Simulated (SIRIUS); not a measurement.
Consider AlCu.

Input

```
{
  "control": {
    "processing_unit": "cpu",
    "std_evp_solver_name": "lapack",
    "gen_evp_solver_name": "lapack",
    "verbosity": 2,
    "print_forces": true,
    "ortho_rf": true,
    "use_second_variation": true,
    "rmt_max": 3.0,
    "num_bands_to_print": 24,
    "save_wf": true
  },
  "parameters": {
    "electronic_structure_method": "full_potential_lapwlo",
    "xc_functionals": ["XC_GGA_X_PBE", "XC_GGA_C_PBE"],
    "core_relativity": "dirac",
    "valence_relativity": "iora",
    "num_fv_states": 24,
    "smearing": "fermi_dirac",
    "smearing_width": 0.0018374661,
    "pw_cutoff": 25,
    "gk_cutoff": 4.86,
    "lmax_apw": 10,
    "lmax_rho": 8,
    "lmax_pot": 8,
    "num_mag_dims": 0,
    "auto_rmt": 0,
    "ngridk": [10, 10, 10],
    "shiftk": [0, 0, 0],
    "num_dft_iter": 80,
    "energy_tol": 1e-07,
    "density_tol": 1e-05,
    "use_symmetry": true
  },
  "settings": {"tol_ne": 1e-10},
  "iterative_solver": {"type": "exact"},
  "mixer": {"type": "anderson", "beta": 0.5, "max_history": 8},
  "unit_cell": {
    "lattice_vectors": [[0.0, 4.2646720862, 4.2646720862], [4.2646720862, 0.0, 4.2646720862], [4.2646720862, 4.2646720862, 0.0]],
    "atom_types": ["Al", "Cu"],
    "atom_files": {"Al": "Al.json", "Cu": "Cu.json"},
    "atoms": {"Al": [[0.75, 0.75, 0.75]], "Cu": [[0.0, 0.0, 0.0]]}
  }
}
```

Command:

```sh
OMP_NUM_THREADS=1 sirius.scf --input=sirius_start.json --output=start.json
OMP_NUM_THREADS=1 sirius.scf --input=sirius.json --output=output.json --task=1
```

Below, planes, directions and counts refer to the conventional cell (a = 4.51 Å, b = 4.51 Å, c = 4.51 Å, α = 90.00°, β = 90.00°, γ = 90.00°).

Space group F-43m; a structure from a database of computed crystals, not necessarily the ambient phase; a generated structure, not necessarily the stable one.

Level of theory: SIRIUS, Kohn-Sham DFT of a periodic cell, PBE, all-electron FP-LAPW.

> What will maps of the electron density show?

Al–Cu (1.95 Å): ρ at the midpoint is about 0.7 e/Å³.

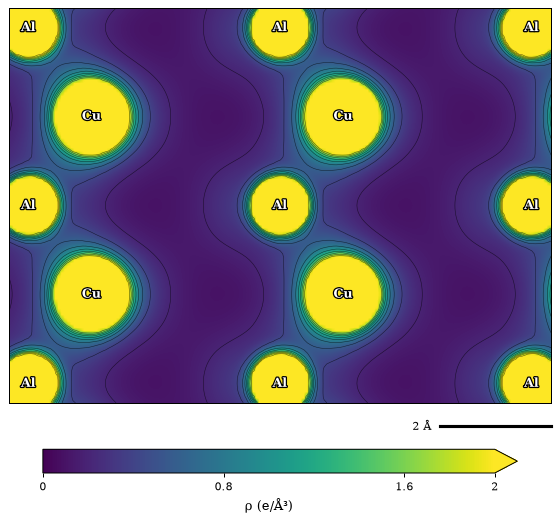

Computed electron density on the (011) plane of the conventional cell. 

The PBE single point behind this (2 atoms in its input) took 70 s of wall time on one thread of Arm Neoverse V2. The host was shared, so the time is rough.
